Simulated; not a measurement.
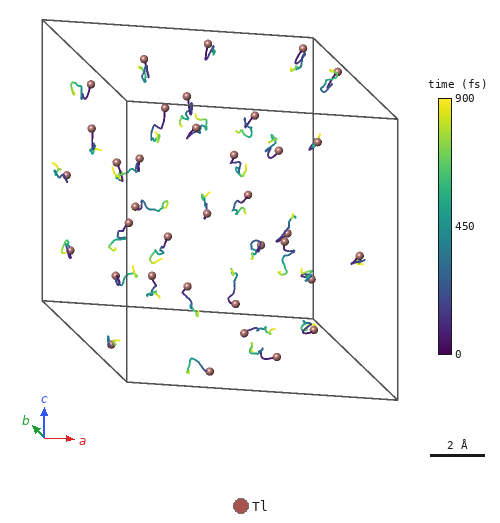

A Born-Oppenheimer molecular dynamics run of a 36-atom cell of Tl, 900 fs long. It starts from the last geometry of an earlier run, with fresh velocities. Lines trace each atom's path, coloured by time; spheres stand at the starting positions. Seen slightly off an axis in the simulation cell.

Method: DFT PBEsol, scalar-relativistic, plane waves, PAW. Settings: plane-wave cutoff 420 eV; k-point mesh 1 × 1 × 1; Fermi-Dirac smearing 0.1 eV; low-accuracy preset; Langevin thermostat and barostat (NPT); set temperature 630 K; time step 3 fs; friction 0.01 per fs; target pressure 10 GPa.

How do the atoms move?

Answer. Root-mean-square distances from the starting positions over the second half, with the common drift of all atoms taken out: Tl 0.78 Å. Against the typical shortest distance between atoms in the first frame, about 2.9 Å these are large excursions, but over 900 fs one can't yet tell strong vibration from the start of diffusion. The conserved quantity stays between −0.075 and 0.028 meV per atom of its start. A straight-line fit has a slope that amounts to +0.032 meV per atom over 900 fs (under 0.1 % of the mean kinetic energy), its mean offset in the second half is under 0.1 %, and the ripple about the line is 0.1 % of the kinetic energy's fluctuation. With a drift under 2 % and a ripple under 7 %, the integration is accurate.

Limits of the set-up: the k-point mesh may be coarse for a cell with partly filled bands; the program's low-accuracy preset was used.

The PBEsol dynamics run behind this (36 atoms in its input) took 19 min (wall time) on 4 threads of Intel Xeon Platinum 8259CL (Skylake/Cascade Lake), with a peak memory of 1.3 GiB. Command: `dft run input.yaml --threads 4 --pin off --max-ram 10240MiB --backend cpu --events-out ev --progress --plain --runs-dir out`. The host was shared, and the program was a development build.
